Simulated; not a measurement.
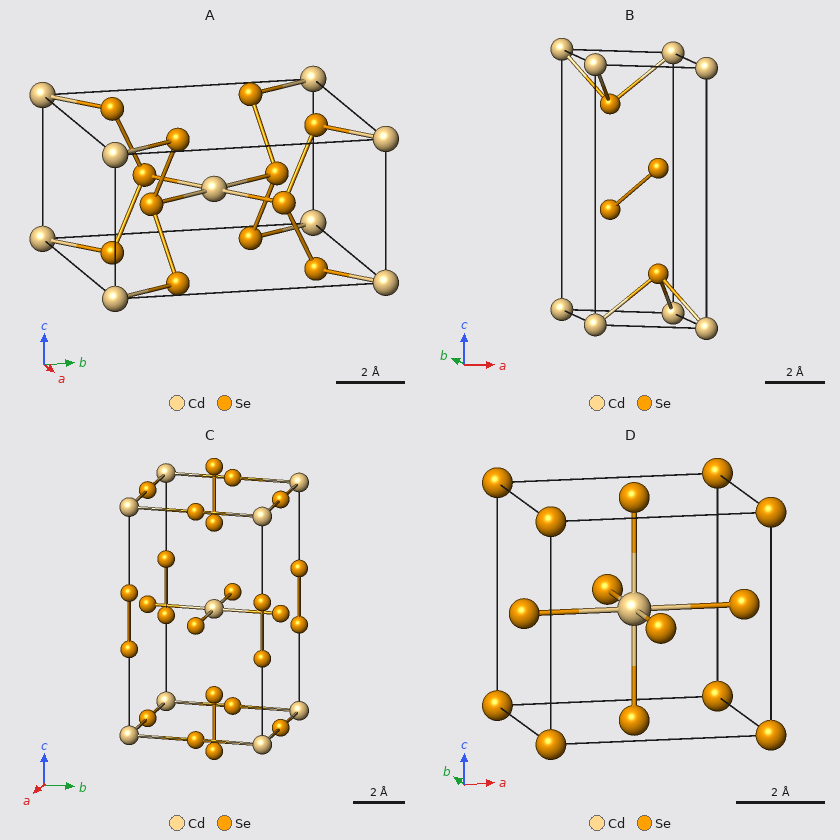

Four structures of CdSe$_{4}$, each relaxed to rest (conventional cells in solid outline, small ones repeated, each panel with its own scale). Method: DFT PBE, scalar-relativistic, plane waves, PAW, without spin polarisation.

Question: Name the structure in each panel.

Answer: A: 10 atoms a cell on a body-centred tetragonal lattice, I4/m; B: 5 atoms a cell on a primitive hexagonal lattice, P-3m1; C: 10 atoms a cell on a body-centred tetragonal lattice, I4/mmm; D: 5 atoms a cell on a primitive cubic lattice, Pm-3m.

Question: Rank them by energy, lowest first.

Answer: A, then B (+105 meV/atom), C (+236 meV/atom) and D (+801 meV/atom), energies at zero smearing.

Question: Collect the results in a table.

Answer:
| panel | structure | E − E(lowest) (meV/atom) | volume (Å³/atom) | gap (eV) |
| --- | --- | --- | --- | --- |
| A | I4/m | 0 | 30.3 | metal |
| B | P-3m1 | 105 | 23.5 | metal |
| C | I4/mmm | 236 | 28.3 | metal |
| D | Pm-3m | 801 | 27.7 | metal |

Some of these may be structure types tried for this composition rather than known phases, and the most stable form need not be among them. Gaps are taken on the k-mesh, the band path or extra points of each run.

Wall times with 5 atoms in the input: PBE cell relaxation (3 runs), 93 s to 7.6 min each; PBE single point, 5.3 min. They ran on one thread of Intel Xeon at 2.5 GHz (Skylake/Cascade Lake). This isn't a like-for-like benchmark. The hosts were shared, and the program was a development build.
